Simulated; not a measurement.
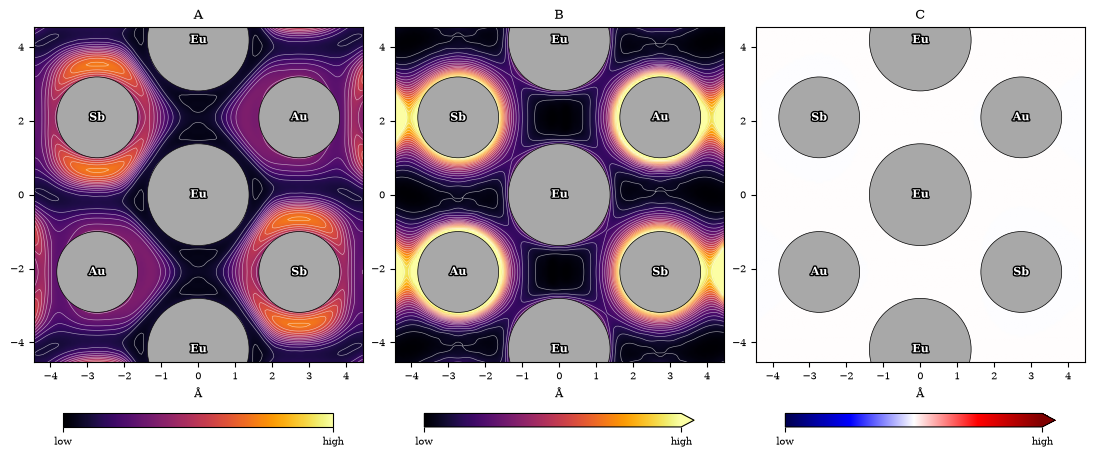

EuSbAu: 3 fields on the (010) plane of the calculation cell, with unlabelled colour scales. Grey discs cover the atomic cores.

Space group P6₃/mmc; a generated structure, not necessarily the stable one; built by placing these elements on a known structure type; no Hubbard U on the f states and no spin–orbit coupling; spin-polarised.

Method: DFT PBE, scalar-relativistic, plane waves, PAW.

**Which field does each panel show? The fields are: electron localisation function, spin density and valence pseudo-density.**

Panel A: electron localisation function. Panel B: valence pseudo-density. Panel C: spin density (confined to the magnetic sites and close to zero elsewhere). From the grid: Eu–Au (3.44 Å): ρ at the midpoint is about 0.11 e/Å³; the ELF is about 0.15 at the midpoint; no shared electron pair shows on this line. Eu–Sb (3.44 Å): ρ is about 0.12 e/Å³ halfway; the ELF peaks at about 0.55 in the valence shell of Sb, 1.4 Å from its nucleus, and drops to about 0.10 between the two atoms; no localised pair shows between them.

Time and hardware: the PBE single point behind this (18 atoms in its input) took 32 s of wall time on 8 threads of Arm Neoverse V2, with a peak memory of 3.5 GiB. The command was `dft run input.yaml --threads 8 --pin off --max-ram 14336MiB --backend cpu --events-out ev --progress --plain --runs-dir out`. The host was shared with other jobs. The program was a development build.
